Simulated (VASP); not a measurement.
## Geometry relaxation, with input and output: Ge

Ge (2 atoms in the cell), computed with DFT, PBE, plane waves, PAW (VASP 6.6.1).

The structure was built on a prototype by a generator.

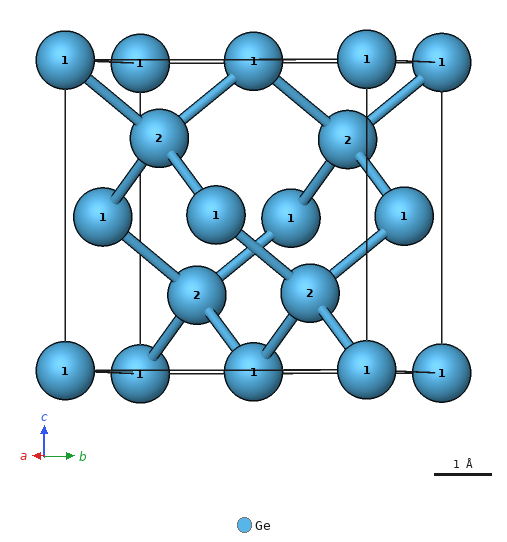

*The input geometry (ball-and-stick view of the cell 4 times as large as that of the calculation, set on its symmetry axes, seen at an oblique angle; atoms are numbered from 1 in the order of the input).*

Near neighbours in the crystal (not all of them lie inside the picture): Ge has 4 Ge at 2.40 Å.

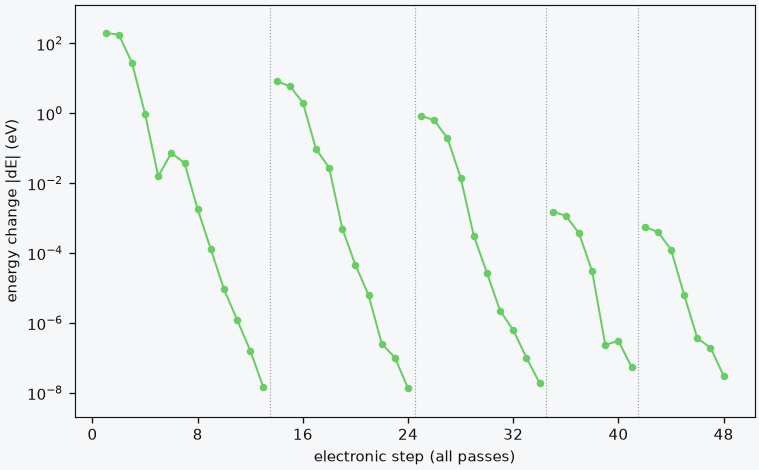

*Convergence of the self-consistent field: energy change |dE| against the electronic step. Each stretch between dotted lines is the SCF of one geometry step of a relaxation.*

The 5 ionic steps take 7 to 13 electronic steps each. The density is held fixed in the first few steps, and dE rises again when its update begins.

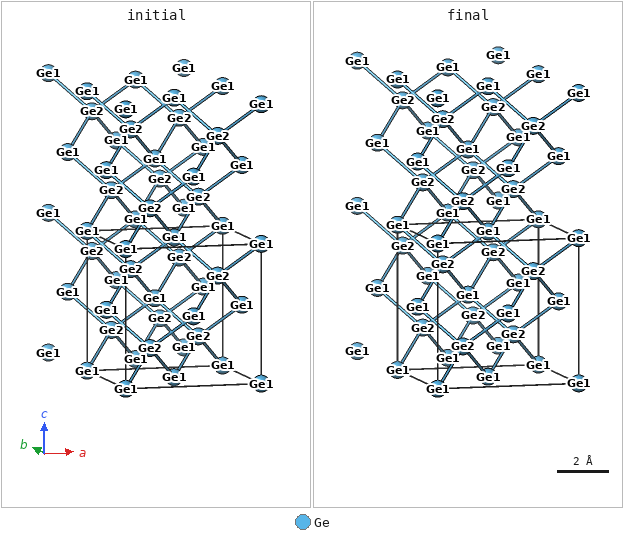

*Before (left) and after (right) the relaxation, at one scale (ball-and-stick view of the cell 4 times as large as that of the calculation, set on its symmetry axes, repeated 1 × 2 × 2, seen slightly off an axis).*

No atom moves by more than 0.005 Å relative to the cell. Cell: a = b = c 5.543 → 5.761 Å (+3.9 %). Volume +12.3 %. Distances before and after: Ge1–Ge2 2.400 → 2.495 Å. The space group stays Fd-3m (No. 227). (Atoms are counted from 1 in the order of the input.)

The input and output of the run follow.

**INCAR**
```
ENCUT = 600.000000
SIGMA = 0.020000
EDIFF = 1.00e-07
EDIFFG = -5.00e-03
GGA = PE
PREC = Accurate
IBRION = 2
ISIF = 3
ISMEAR = -1
NBANDS = 21
NELM = 120
NSW = 40
LASPH = .TRUE.
LCHARG = .FALSE.
LWAVE = .FALSE.
LREAL = .FALSE.
```

**KPOINTS**
```
KPOINTS created by Atomic Simulation Environment
0
Gamma
8 8 8
0 0 0
```

**POSCAR**
```
Ge
 1.0000000000000000
     0.0000000000000000    2.7712812920999998    2.7712812920999998
     2.7712812920999998    0.0000000000000000    2.7712812920999998
     2.7712812920999998    2.7712812920999998    0.0000000000000000
 Ge
   2
Cartesian
  0.0000000000000000  0.0000000000000000  0.0000000000000000
  1.3856406460499999  1.3856406460499999  1.3856406460499999
```

**OSZICAR**
```
N       E                     dE             d eps       ncg     rms          rms(c)
DAV:   1     0.199279279029E+03    0.19928E+03   -0.15569E+04  1381   0.399E+03
DAV:   2     0.200349622047E+02   -0.17924E+03   -0.17372E+03  1218   0.676E+02
DAV:   3    -0.802267916062E+01   -0.28058E+02   -0.27858E+02  1368   0.149E+02
DAV:   4    -0.898916666369E+01   -0.96649E+00   -0.96561E+00  1398   0.325E+01
DAV:   5    -0.900483734765E+01   -0.15671E-01   -0.15670E-01  1348   0.452E+00    0.349E+00
DAV:   6    -0.893140790891E+01    0.73429E-01   -0.25475E-02  1419   0.139E+00    0.207E+00
DAV:   7    -0.889377803059E+01    0.37630E-01   -0.57042E-02  1458   0.201E+00    0.152E-01
DAV:   8    -0.889557096524E+01   -0.17929E-02   -0.60152E-03  1348   0.857E-01    0.445E-02
DAV:   9    -0.889569943421E+01   -0.12847E-03   -0.18810E-04  1437   0.171E-01    0.152E-02
DAV:  10    -0.889570864313E+01   -0.92089E-05   -0.25464E-05  1404   0.701E-02    0.657E-03
DAV:  11    -0.889570986499E+01   -0.12219E-05   -0.48093E-06  1395   0.324E-02    0.171E-03
DAV:  12    -0.889571002600E+01   -0.16101E-06   -0.19132E-07  1111   0.360E-03    0.503E-04
DAV:  13    -0.889571001182E+01    0.14176E-07   -0.11983E-08   874   0.149E-03
   1 F= -.88957100E+01 E0= -.88957098E+01  d E =-.889571E+01
       N       E                     dE             d eps       ncg     rms          rms(c)
DAV:   1    -0.171872839918E+02   -0.82916E+01   -0.13627E+02  1704   0.276E+02    0.163E+01
DAV:   2    -0.111619174455E+02    0.60254E+01   -0.76130E+00  1584   0.453E+01    0.844E+00
DAV:   3    -0.912588718078E+01    0.20360E+01   -0.41521E+00  1632   0.306E+01    0.127E+00
DAV:   4    -0.903137425313E+01    0.94513E-01   -0.26024E-01  1539   0.760E+00    0.763E-01
DAV:   5    -0.900369974562E+01    0.27675E-01   -0.51389E-02  1639   0.390E+00    0.242E-01
DAV:   6    -0.900419719157E+01   -0.49745E-03   -0.17852E-03  1433   0.535E-01    0.641E-02
DAV:   7    -0.900415192135E+01    0.45270E-04   -0.21770E-04  1642   0.274E-01    0.609E-03
DAV:   8    -0.900415812135E+01   -0.62000E-05   -0.20670E-05  1508   0.457E-02    0.771E-03
DAV:   9    -0.900415837501E+01   -0.25366E-06   -0.46415E-06  1464   0.428E-02    0.198E-03
DAV:  10    -0.900415847656E+01   -0.10155E-06   -0.69063E-08   934   0.235E-03    0.736E-04
DAV:  11    -0.900415846311E+01    0.13453E-07   -0.22548E-08   704   0.274E-03
   2 F= -.90041585E+01 E0= -.90040419E+01  d E =-.108448E+00
       N       E                     dE             d eps       ncg     rms          rms(c)
DAV:   1    -0.986098505045E+01   -0.85683E+00   -0.10310E+01  1684   0.551E+01    0.547E+00
DAV:   2    -0.923352025513E+01    0.62746E+00   -0.83963E-01  1602   0.184E+01    0.267E+00
DAV:   3    -0.904071394257E+01    0.19281E+00   -0.26358E-01  1617   0.858E+00    0.699E-01
DAV:   4    -0.902632083201E+01    0.14393E-01   -0.30145E-02  1577   0.309E+00    0.164E-01
DAV:   5    -0.902600743746E+01    0.31339E-03   -0.10958E-03  1471   0.547E-01    0.845E-02
DAV:   6    -0.902603445867E+01   -0.27021E-04   -0.57181E-05  1338   0.777E-02    0.336E-03
DAV:   7    -0.902603668683E+01   -0.22282E-05   -0.40777E-06  1600   0.331E-02    0.201E-03
DAV:   8    -0.902603606649E+01    0.62034E-06   -0.15951E-06  1449   0.212E-02    0.922E-04
DAV:   9    -0.902603596461E+01    0.10188E-06   -0.19392E-08   874   0.154E-03    0.288E-04
DAV:  10    -0.902603598367E+01   -0.19058E-07   -0.61255E-09   634   0.133E-03
   3 F= -.90260360E+01 E0= -.90258832E+01  d E =-.130326E+00
       N       E                     dE             d eps       ncg     rms          rms(c)
DAV:   1    -0.902758100142E+01   -0.15450E-02   -0.20579E-02  1684   0.268E+00    0.233E-01
DAV:   2    -0.902641971650E+01    0.11613E-02   -0.14692E-03  1597   0.731E-01    0.116E-01
DAV:   3    -0.902604841596E+01    0.37130E-03   -0.56915E-04  1637   0.394E-01    0.274E-02
DAV:   4    -0.902601827345E+01    0.30143E-04   -0.68878E-05  1561   0.154E-01    0.597E-03
DAV:   5    -0.902601803976E+01    0.23369E-06   -0.43407E-06  1448   0.377E-02    0.412E-03
DAV:   6    -0.902601773259E+01    0.30717E-06   -0.25943E-07  1219   0.851E-03    0.167E-04
DAV:   7    -0.902601767854E+01    0.54052E-07   -0.25310E-08   674   0.234E-03
   4 F= -.90260177E+01 E0= -.90258600E+01  d E =-.130308E+00
       N       E                     dE             d eps       ncg     rms          rms(c)
DAV:   1    -0.902657515234E+01   -0.55742E-03   -0.70540E-03  1684   0.156E+00    0.137E-01
DAV:   2    -0.902617180094E+01    0.40335E-03   -0.50704E-04  1597   0.431E-01    0.680E-02
DAV:   3    -0.902604564792E+01    0.12615E-03   -0.19398E-04  1637   0.230E-01    0.162E-02
DAV:   4    -0.902603935698E+01    0.62909E-05   -0.23493E-05  1561   0.900E-02    0.350E-03
DAV:   5    -0.902603899383E+01    0.36315E-06   -0.14678E-06  1409   0.219E-02    0.239E-03
DAV:   6    -0.902603918921E+01   -0.19538E-06   -0.76688E-08   812   0.483E-03    0.926E-05
DAV:   7    -0.902603922003E+01   -0.30821E-07   -0.12921E-08   609   0.135E-03
   5 F= -.90260392E+01 E0= -.90258843E+01  d E =-.215415E-04
```

**Parts of OUTCAR**
```
k-points           NKPTS =     29   k-points in BZ     NKDIM =     29   number of bands    NBANDS=     21

   NELECT =      28.0000    total number of electrons

   dimension x,y,z NGX =    32 NGY =   32 NGZ =   32
   dimension x,y,z NGXF=    64 NGYF=   64 NGZF=   64

  energy-cutoff  :      600.00
  volume of cell :       47.81
      direct lattice vectors                 reciprocal lattice vectors
     0.000000000  2.880735551  2.880735551    -0.173566782  0.173566782  0.173566782
     2.880735551  0.000000000  2.880735551     0.173566782 -0.173566782  0.173566782
     2.880735551  2.880735551  0.000000000     0.173566782  0.173566782 -0.173566782

 k-points in reciprocal lattice and weights: KPOINTS created by Atomic Simulation Env
   0.00000000  0.00000000  0.00000000       0.002
   0.12500000  0.00000000  0.00000000       0.016
   0.25000000  0.00000000  0.00000000       0.016
   0.37500000  0.00000000  0.00000000       0.016
   0.50000000  0.00000000  0.00000000       0.008
   0.12500000  0.12500000  0.00000000       0.012
   0.25000000  0.12500000  0.00000000       0.047
   0.37500000  0.12500000  0.00000000       0.047
   0.50000000  0.12500000  0.00000000       0.047
  -0.37500000  0.12500000  0.00000000       0.047
  -0.25000000  0.12500000  0.00000000       0.047
  -0.12500000  0.12500000  0.00000000       0.023
   0.25000000  0.25000000  0.00000000       0.012
   0.37500000  0.25000000  0.00000000       0.047
   0.50000000  0.25000000  0.00000000       0.047
  -0.37500000  0.25000000  0.00000000       0.047
  -0.25000000  0.25000000  0.00000000       0.023
   0.37500000  0.37500000  0.00000000       0.012
   0.50000000  0.37500000  0.00000000       0.047
  -0.37500000  0.37500000  0.00000000       0.023
   0.50000000  0.50000000  0.00000000       0.006
   0.37500000  0.25000000  0.12500000       0.047
   0.50000000  0.25000000  0.12500000       0.094
  -0.37500000  0.25000000  0.12500000       0.047
   0.50000000  0.37500000  0.12500000       0.047
  -0.37500000  0.37500000  0.12500000       0.094
  -0.25000000  0.37500000  0.12500000       0.047
  -0.37500000  0.50000000  0.12500000       0.023
  -0.25000000  0.50000000  0.25000000       0.012

 E-fermi :   4.4725

 k-point     1 :       0.0000    0.0000    0.0000
  band No.  band energies     occupation
      1     -20.2660      2.00000
      2     -20.2660      2.00000
      3     -20.2660      2.00000
      4     -20.2339      2.00000
      5     -20.2339      2.00000
      6     -20.0510      2.00000
      7     -20.0510      2.00000
      8     -20.0510      2.00000
      9     -20.0419      2.00000
     10     -20.0419      2.00000
     11      -7.8900      2.00000
     12       4.0253      2.00000
     13       4.4786      0.84832
     14       4.4786      0.84813
     15       4.4786      0.84813
     16       7.0069      0.00000
     17       7.0069      0.00000
     18       7.0069      0.00000
     19      10.7747      0.00000
     20      13.8154      0.00000
     21      13.8154      0.00000

 k-point     2 :       0.1250    0.0000    0.0000
  band No.  band energies     occupation
      1     -20.2729      2.00000
      2     -20.2728      2.00000
      3     -20.2637      2.00000
      4     -20.2242      2.00000
      5     -20.2242      2.00000
      6     -20.0623      2.00000
      7     -20.0623      2.00000
      8     -20.0535      2.00000
      9     -20.0322      2.00000
     10     -20.0322      2.00000
     11      -7.7096      2.00000
     12       2.0344      2.00000
     13       4.1674      2.00000
     14       4.1674      2.00000
     15       5.2832      0.00000
     16       7.4274      0.00000
     17       7.4274      0.00000
     18       7.8090      0.00000
     19      11.6633      0.00000
     20      12.9744      0.00000
     21      12.9744      0.00000

 k-point     3 :       0.2500    0.0000    0.0000
  band No.  band energies     occupation
      1     -20.2817      2.00000
      2     -20.2816      2.00000
      3     -20.2583      2.00000
      4     -20.2094      2.00000
      5     -20.2094      2.00000
      6     -20.0746      2.00000
      7     -20.0746      2.00000
      8     -20.0597      2.00000
      9     -20.0229      2.00000
     10     -20.0229      2.00000
     11      -7.1873      2.00000
     12      -0.1794      2.00000
     13       3.6517      2.00000
     14       3.6517      2.00000
     15       4.9734      0.00000
     16       8.0404      0.00000
     17       8.0404      0.00000
     18       9.8086      0.00000
     19      12.3999      0.00000
     20      12.7250      0.00000
     21      12.7250      0.00000

 k-point     4 :       0.3750    0.0000    0.0000
  band No.  band energies     occupation
      1     -20.2862      2.00000
      2     -20.2862      2.00000
      3     -20.2526      2.00000
      4     -20.2002      2.00000
      5     -20.2002      2.00000
      6     -20.0813      2.00000
      7     -20.0813      2.00000
      8     -20.0662      2.00000
      9     -20.0181      2.00000
     10     -20.0181      2.00000
     11      -6.4281      2.00000
     12      -2.0158      2.00000
     13       3.2837      2.00000
     14       3.2837      2.00000
     15       4.6283      0.00083
     16       8.2141      0.00000
     17       8.2141      0.00000
     18      11.6177      0.00000
     19      12.4699      0.00000
     20      13.8173      0.00000
     21      13.8173      0.00000

 k-point     5 :       0.5000    0.0000    0.0000
  band No.  band energies     occupation
      1     -20.2874      2.00000
      2     -20.2874      2.00000
      3     -20.2502      2.00000
      4     -20.1976      2.00000
      5     -20.1976      2.00000
      6     -20.0829      2.00000
      7     -20.0829      2.00000
      8     -20.0689      2.00000
      9     -20.0167      2.00000
     10     -20.0167      2.00000
     11      -5.9315      2.00000
     12      -2.8796      2.00000
     13       3.1552      2.00000
     14       3.1552      2.00000
     15       4.5026      0.36220
     16       8.1946      0.00000
     17       8.1947      0.00000
     18      11.5784      0.00000
     19      14.7045      0.00000
     20      14.9239      0.00000
     21      15.4174      0.00000

 [... the levels of 23 k-points are left out ...]

 k-point    29 :      -0.2500    0.5000    0.2500
  band No.  band energies     occupation
      1     -20.3074      2.00000
      2     -20.3074      2.00000
      3     -20.1836      2.00000
      4     -20.1836      2.00000
      5     -20.1419      2.00000
      6     -20.1419      2.00000
      7     -20.1144      2.00000
      8     -20.1144      2.00000
      9     -19.9943      2.00000
     10     -19.9943      2.00000
     11      -4.1271      2.00000
     12      -4.1271      2.00000
     13       0.8276      2.00000
     14       0.8276      2.00000
     15       8.5856      0.00000
     16       8.5856      0.00000
     17       9.1629      0.00000
     18       9.1629      0.00000
     19      15.0928      0.00000
     20      15.0929      0.00000
     21      17.0857      0.00000

  Total       -0.0066112     -0.0066112     -0.0066112      0.0000000      0.0000000     -0.0000000
  in kB       -0.2215408     -0.2215408     -0.2215408      0.0000000      0.0000000     -0.0000000
  external PRESSURE =      -0.2215408 kB  Pullay stress =       0.0000000 kB

 POSITION                                       TOTAL-FORCE (eV/Angst)
 -----------------------------------------------------------------------------------
      0.00000      0.00000      0.00000         0.000000      0.000000      0.000000
      1.44037      1.44037      1.44037        -0.000000     -0.000000     -0.000000
 -----------------------------------------------------------------------------------
    total drift:                               -0.000000      0.000000      0.000000

  FREE ENERGIE OF THE ION-ELECTRON SYSTEM (eV)
  ---------------------------------------------------
  free  energy   TOTEN  =        -9.0260392200 eV

  energy  without entropy=       -9.0257293657  energy(sigma->0) =       -9.02588429
```

**CONTCAR**
```
Ge
   1.00000000000000
     0.0000000000000000    2.8807355514054356    2.8807355514054356
     2.8807355514054356    0.0000000000000000    2.8807355514054356
     2.8807355514054356    2.8807355514054356    0.0000000000000000
  Ge
     2
Direct
     0.0000000000000000    0.0000000000000000    0.0000000000000000
     0.2500000000000000    0.2500000000000000    0.2500000000000000

  0.00000000E+00  0.00000000E+00  0.00000000E+00
  0.00000000E+00  0.00000000E+00  0.00000000E+00
```

**Results in brief**

```tsv
quantity	value
outcome	converged
space group (tolerance 0.01 Å)	Fd-3m (227)
electrons treated	28
free energy	−9.0260 eV
Fermi energy	4.473 eV
pressure	−0.02 GPa
final volume	47.81 Å³
largest force (length of the vector) at the end	under 0.001 eV/Å
final cell	a = 4.074 Å, b = 4.074 Å, c = 4.074 Å, α = 60.00°, β = 60.00°, γ = 60.00°
```

**Notes**

The volume changed by more than 5 % on the plane waves of the start, so the result carries a basis error; a second relaxation from the end is advised.
